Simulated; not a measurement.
**Be: density, localisation and related maps**

```cif
data_structure
_symmetry_space_group_name_H-M 'P 1'
_symmetry_Int_Tables_number 1
_cell_length_a 4.3882
_cell_length_b 4.3895
_cell_length_c 3.5810
_cell_angle_alpha 90.000
_cell_angle_beta 90.000
_cell_angle_gamma 90.000
_cell_volume 68.98
loop_
_atom_site_label
_atom_site_type_symbol
_atom_site_fract_x
_atom_site_fract_y
_atom_site_fract_z
_atom_site_occupancy
Be1 Be 0.15950 0.65950 0.49989 1
Be2 Be 0.65950 0.15950 0.99989 1
Be3 Be 0.34029 0.15950 0.49989 1
Be4 Be 0.84029 0.65950 0.99989 1
Be5 Be 0.15950 0.34050 0.99989 1
Be6 Be 0.65950 0.84050 0.49989 1
Be7 Be 0.84029 0.34050 0.49989 1
Be8 Be 0.34029 0.84050 0.99989 1
```

Space group I4/mcm (the run itself found Ibam); a structure generated by program, which may or may not match a known phase.

Theory: DFT PBE, scalar-relativistic, plane waves, PAW.

In a PAW calculation such maps are meaningful between the atoms, not at the nuclei.

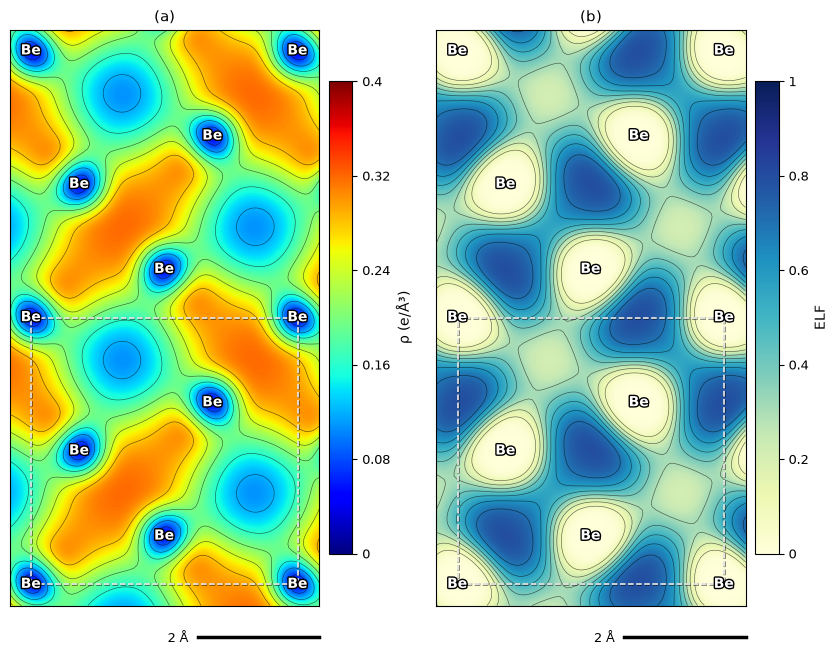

Figure 1. (a) valence electron density; (b) ELF on the (001) plane of the conventional cell.

### Interpret the plot.

The section cuts through Be sites. Be–Be (1.98 Å): the density is about 0.32 e/Å³ at the midpoint; the ELF reaches about 0.55 near the midpoint. Between the atoms the lowest density in this plane is 0.11 e/Å³.

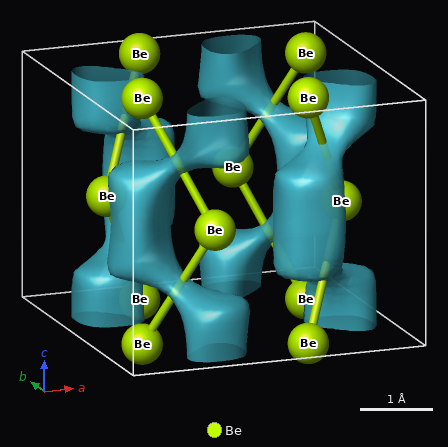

Figure 2. Isosurface of the ELF at 0.7 (cyan), seen slightly off an axis. Core shells and regions of very low density are left out. Sticks mark near contacts.

### Identify the bonds, lone pairs and shells in this picture.

At this value the surface marks out channels that run through the cell in one direction, counted in one cell of 8 atoms. Regions shared between cells count once. There are no localised bonds or lone pairs at this value.


 Be–Be (2.11 Å): the ELF peaks at about 0.75 between the atoms.

### Does the calculation give a band gap?

It is metallic or semimetallic at this level of theory: no gap opens.

The PBE single point behind this (4 atoms in its input) took 3 min (wall time) on one thread of Intel Xeon 6975P-C (Granite Rapids), with a peak memory of 0.65 GiB. Command: `dft run input.yaml --threads 1 --pin off --max-ram 2560MiB --backend cpu --events-out ev --progress --plain --runs-dir out`. The host was shared with other jobs. The program was a development build.
